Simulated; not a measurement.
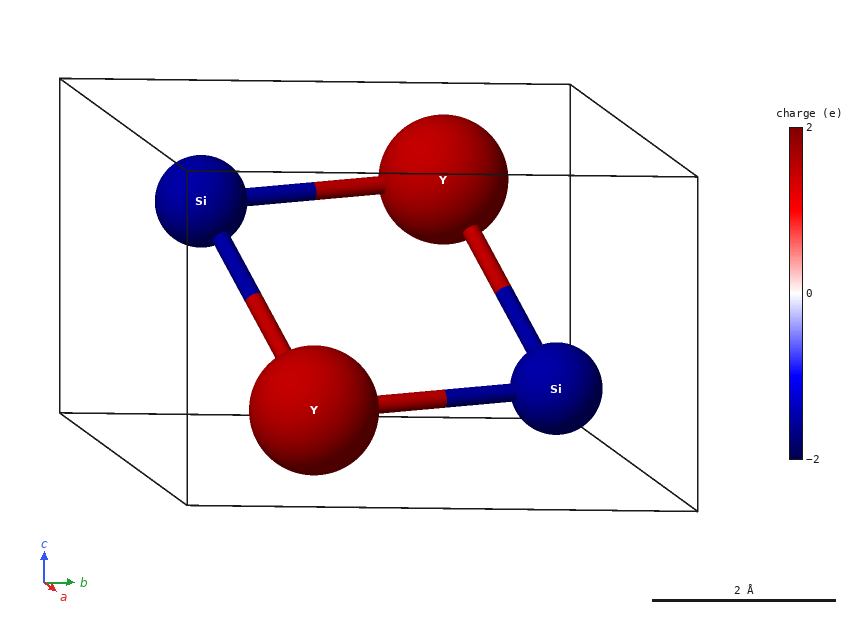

A ball-and-stick rendering, viewed slightly off an axis. The frame is the simulation cell; atoms at its boundary are shown with their periodic copies. The atoms of this YSi cell are coloured by their Bader charge.

Electronic-structure method: DFT, PAW plane waves, r2SCAN. Parameters: wavefunction cutoff 500 eV, k-grid 9×7×9, Fermi-Dirac smearing of 0.1 eV, no spin polarisation.

Question: Who donates electrons here and who accepts them?

Answer: Most positive: Y; most negative: Si. Charges: about Y +1.5 e; Si -1.5 e.

Note that this is a generated cell, made by putting these elements into a known structure type (the compound may or may not exist in this form), and that it hasn't been relaxed. A calculation with the program used it as input.

At this level of theory the cell isn't at rest (compressed, at 5 GPa and force components up to 1.4 eV/Å), so its distances can differ from those at equilibrium, the more so the softer the solid.

The run behind this (4 atoms in its input) took 63 s (wall time) on one thread (processor not recorded). The program was a development build.
